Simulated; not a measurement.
```cif
data_structure
_symmetry_space_group_name_H-M 'P 1'
_symmetry_Int_Tables_number 1
_cell_length_a 3.7967
_cell_length_b 7.1737
_cell_length_c 7.1739
_cell_angle_alpha 82.811
_cell_angle_beta 58.045
_cell_angle_gamma 58.046
_cell_volume 137.37
loop_
_atom_site_label
_atom_site_type_symbol
_atom_site_fract_x
_atom_site_fract_y
_atom_site_fract_z
_atom_site_occupancy
Sn1 Sn 0.12068 0.94145 0.93406 1
O1 O 0.62068 0.56332 0.31219 1
Sn2 Sn 0.12069 0.93438 0.44114 1
O2 O 0.62068 0.31250 0.06301 1
Sn3 Sn 0.12068 0.43438 0.94114 1
O3 O 0.62068 0.81250 0.56301 1
Sn4 Sn 0.12068 0.44145 0.43406 1
O4 O 0.62068 0.06333 0.81219 1
```

Space group Pmmn (the run itself found P1); a cell that goes back to a database of computed crystals (as listed there, or changed since), not necessarily the ambient phase; started from the BeS-216 prototype, which need not be the ambient phase; changed on purpose from its base cell (shaken).

The calculation used DFT, PBEsol, plane waves, PAW.

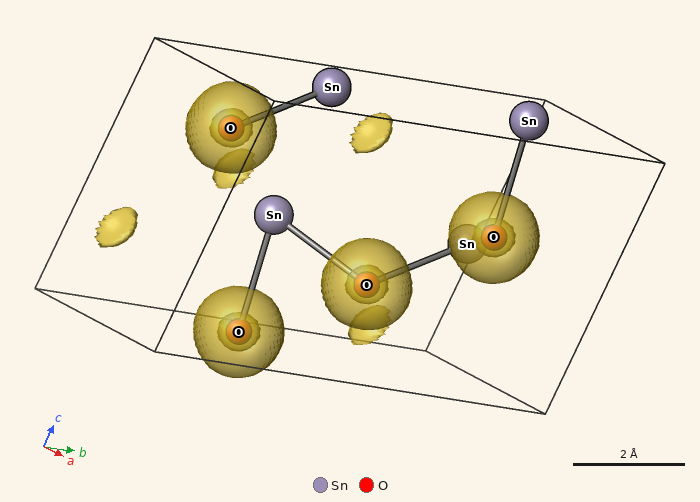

SnO. Isosurface of the ELF at 0.7 (yellow), seen at an oblique angle. Core shells and regions of very low density are left out. Sticks mark near contacts.

Core electrons are frozen (PAW), and the valence fields are smoothed inside the atomic spheres.

> Describe the localisation domains.

The ELF exceeds this value in four lobes on Sn, pointing away from the bonds (lone pairs) and four regions wrapped around O (the valence shell of each), counted in one cell of 8 atoms. Any copies at cell faces, edges or corners count once.

Values along some short contacts:
Sn–O (2.22 Å): the ELF peaks at about 0.85 in the valence shell of O, 0.6 Å from its nucleus, and is about 0.20 at the midpoint (no localised pair shows between them).

Cost: the PBEsol relaxation behind this (8 atoms in its input) needed 12 min on 2 threads of Intel Xeon Platinum 8488C (Sapphire Rapids), with a peak memory of 0.9 GiB. The command was `dft run input.yaml --threads 2 --pin off --max-ram 2211MiB --backend cpu --events-out ev --progress --plain --runs-dir out`. The host was shared, and the program was a development build.
